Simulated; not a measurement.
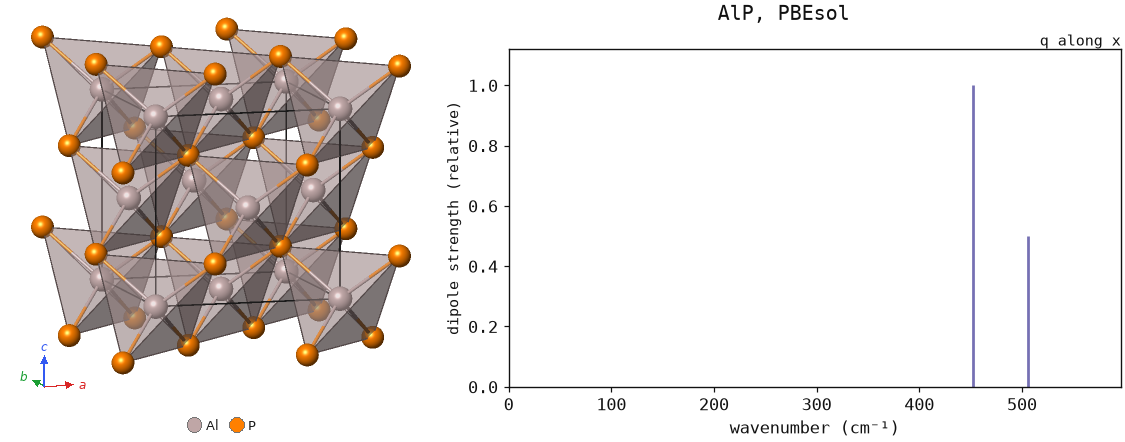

How it was computed, with an electronic-structure code: optical phonons of an insulator on the approach to the zone centre along x, y and z with the field of polar modes, imaginary frequencies are negative; plane waves with PAW datasets. Level: PBEsol, no spin polarisation.

```
    setting     value
wave cutoff    420 eV
     k mesh  10×10×10
occupations     fixed
   pressure   3.2 GPa
```

Structure:
```xyz
2
Lattice="0.0000 2.7045 2.7045 2.7045 0.0000 2.7045 2.7045 2.7045 0.0000" Properties=species:S:1:pos:R:3 pbc="T T T"
Al    0.0000    0.0000    0.0000
P     1.3522    1.3522    1.3522
```

Figure. Polar optical modes, transverse and longitudinal, approaching the zone centre along x for AlP, space group F-43m (No. 216) (cell built by us, not taken from a database). The spectrum is scaled to its strongest line. The conventional cell is drawn beside the plot.

The transverse (TO, twofold) lines lie at 452.2 and the longitudinal (LO) ones at 505.6 cm⁻¹, the same along x, y and z by the cubic symmetry.

Input file:
```
crystal:
  lattice:
    - [0.0, 2.7045, 2.7045]
    - [2.7045, 0.0, 2.7045]
    - [2.7045, 2.7045, 0.0]
  atoms:
    - { symbol: Al, position: [0.0, 0.0, 0.0] }
    - { symbol: P, position: [0.25, 0.25, 0.25] }
basis:
  ecutwfc: 420
kpoints:
  mp_grid: { grid: [10, 10, 10] }
hamiltonian:
  xc: pbesol
scf:
  occupations: { method: fixed }
output:
  eigenvalues: true
phonons:
  method: dfpt
  dielectric: true
  rigid_motions: translations
  eigenvectors: true
```

Launched with:
```bash
dft run input.yaml --threads 1 --pin off --max-ram 1228MiB --backend cpu --events-out ev --progress --plain --runs-dir out
```

The PBEsol phonon run behind this took 41 s of wall time on one thread of Intel Xeon Platinum 8259CL (Skylake/Cascade Lake), with a peak memory of 0.57 GiB. The host was shared, so the time is rough. The program was a development build.
